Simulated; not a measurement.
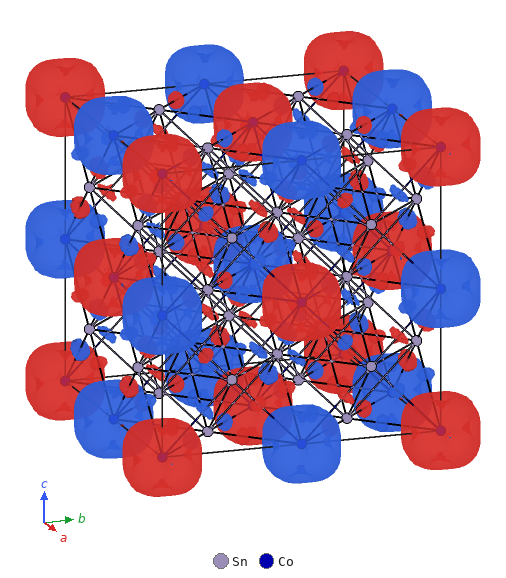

The picture shows: CoSn₃. Isosurfaces of the spin density at +0.01 (red) and −0.01 e/Å³ (blue), seen slightly off an axis. Sticks mark near contacts.

Space group Pm-3m (the run itself found Fm-3m); started from the Cu3Au (L1_2) prototype, which need not be the ambient phase; spin-polarised.

All numbers below come from DFT r2SCAN, scalar-relativistic, plane waves, PAW.

In a PAW calculation such maps are meaningful between the atoms, not at the nuclei.

Which atoms carry the moments, and with what signs?

Answer. The largest spin moments sit on Co: +2.1 μB (×4) and −2.1 μB (×4) in one cell of 32 atoms: antiferromagnetic in this solution, which needn't be the ground state, with every nearest magnetic neighbour opposed. The cell of the calculation (8 atoms) carries 0.0 μB of net spin moment.

Time and hardware: the r2SCAN single point behind this (8 atoms in its input) took 3.2 min on one thread of Arm Neoverse V1, with a peak memory of 1.6 GiB. The host was shared with other jobs. The program was a development build.
